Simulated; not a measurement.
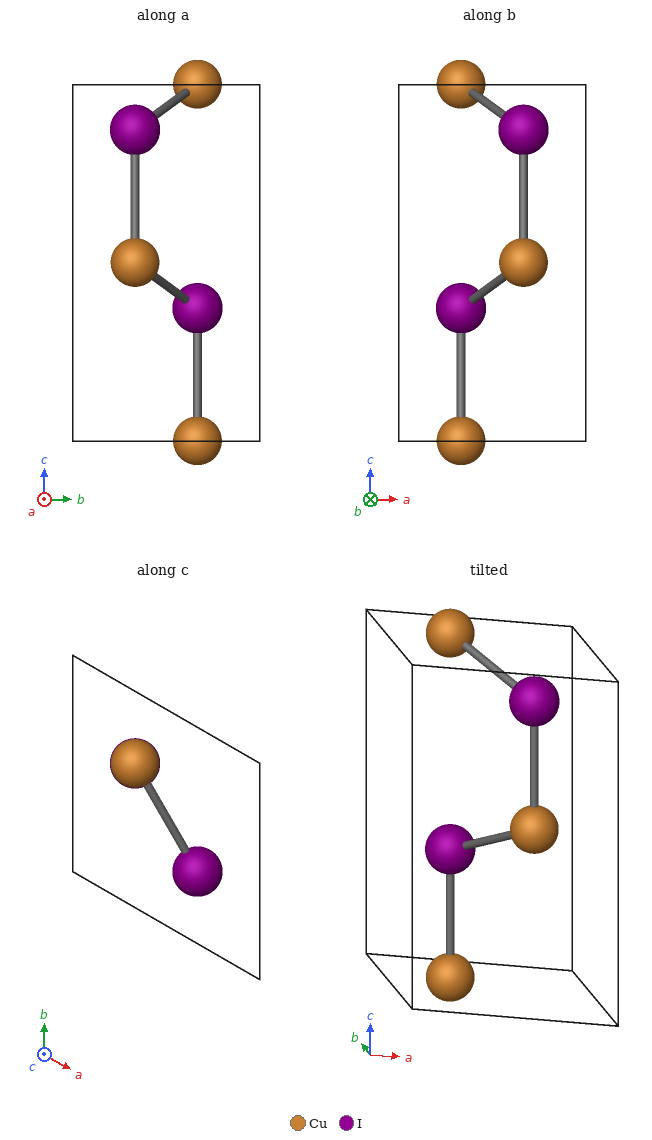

The figure gives a ball-and-stick picture of the atoms, viewed along the a axis, along the b axis, along the c axis and slightly off an axis. The box is the conventional unit cell; atoms on or close to its faces, edges and corners are drawn wherever they repeat.

Lattice parameters: a = 4.246 Å, b = 4.246 Å, c = 7.001 Å, α = 90.00°, β = 90.00°, γ = 120.00°.

Question: Express the structure as a table of Wyckoff sites, with free fractional coordinates to two decimals.

Answer: Space group P6_3mc (No. 186).
```json
{"atom": "Cu", "site": "2b", "x": "0.3333", "y": "0.6667", "z": "0.00"}
{"atom": "I", "site": "2b", "x": "0.3333", "y": "0.6667", "z": "0.37"}
```

It derives from a structure type filled with these elements by a generator (whether the compound takes this form wasn't checked). Earlier steps of the study may have refined or changed the cell and positions. It was run through an electronic-structure code as a DFT input.

Cost: the PBE0 single point behind this (4 atoms in its input) needed 8.2 min (wall time) on 2 threads (processor not recorded). The program was a development build.
